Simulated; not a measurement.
Input file:

```
crystal:
  lattice:
    - [4.4712815634, 0.0, 0.0]
    - [0.0, 4.4712815634, 0.0]
    - [0.0, 0.0, 18.6563513344]
  atoms:
    - { symbol: Al, position: [0.0, 0.0, 0.6631731454] }
    - { symbol: Al, position: [0.5, 0.5, 0.8264599726] }
    - { symbol: Al, position: [0.5, 0.5, 0.1735400274] }
    - { symbol: Al, position: [0.0, 0.0, 0.3368268546] }
    - { symbol: Al, position: [0.5, 0.5, 0.5] }
    - { symbol: In, position: [0.0, 0.0, 0.0] }
    - { symbol: Sb, position: [0.5, 0.0, 0.5815496988] }
    - { symbol: Sb, position: [0.0, 0.5, 0.7447801316] }
    - { symbol: Sb, position: [0.5, 0.0, 0.906963575] }
    - { symbol: Sb, position: [0.0, 0.5, 0.093036425] }
    - { symbol: Sb, position: [0.5, 0.0, 0.2552198684] }
    - { symbol: Sb, position: [0.0, 0.5, 0.4184503012] }
basis:
  ecutwfc: 420
kpoints:
  mp_grid: { grid: [6, 6, 2] }
hamiltonian:
  xc: pbe
scf:
  occupations: { method: gaussian, width: 0.02 }
output:
  forces: true
  stress: true
  eigenvalues: true
  write_density: true
  write_potential: true
  elf: true
  volumetric_format: npy
relax:
  adjacent_minimum: "off"
  f_tol: 0.01
  max_steps: 80
  cell: { stress_tol: 0.05 }
```

Run with:

```sh
dft run input.yaml --threads 1 --pin off --max-ram 2560MiB --backend cpu --events-out ev --progress --plain --runs-dir out
```

Below, planes, directions and counts refer to the conventional cell (a = 4.45 Å, b = 4.45 Å, c = 18.86 Å, α = 90.00°, β = 90.00°, γ = 90.00°).

The fields are those of the run's last geometry, not of the input's.

Space group P-4m2; a structure generated by program, which may or may not match a known phase.

Theory: DFT PBE, scalar-relativistic, plane waves, PAW.

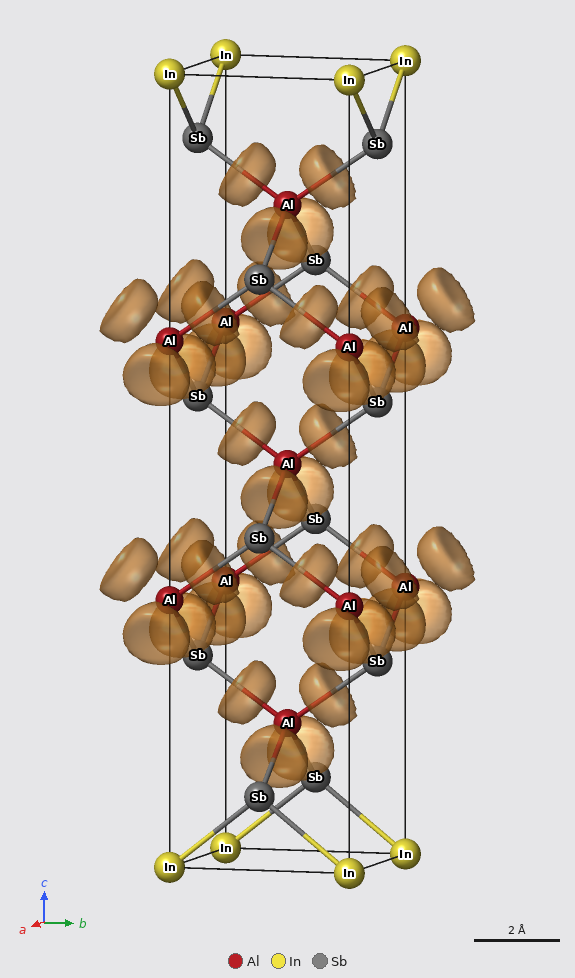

Al5InSb6. Isosurface of the electron localisation function at 0.7 (orange), seen slightly off an axis. Only the valence region is drawn (cores and ρ < 0.01 e/Å³ removed). Sticks mark near contacts.

Core electrons are frozen (PAW), and the valence fields are smoothed inside the atomic spheres.

**Where are the electrons localised?**

At this value the surface marks out 20 regions between bonded Al–Sb atoms (shared pairs), counted in one cell of 12 atoms. Any copies at cell faces, edges or corners count once. Profiles from the grid: Al–Sb (2.70 Å): the ELF peaks at about 0.90 between the atoms, as expected for a shared electron pair. In–Sb (2.83 Å): the ELF peaks at about 0.65 between the atoms.

**Metal or insulator at this level of theory?**

It is gapped, with a Kohn–Sham gap of 0.88 eV on the k-point mesh, an upper bound to the gap of this method.

Time and hardware: the PBE cell relaxation behind this (12 atoms in its input) took 3.9 min on one thread of Intel Xeon Platinum 8259CL (Skylake/Cascade Lake), with a peak memory of 0.81 GiB. The host was shared with other jobs. The program was a development build.
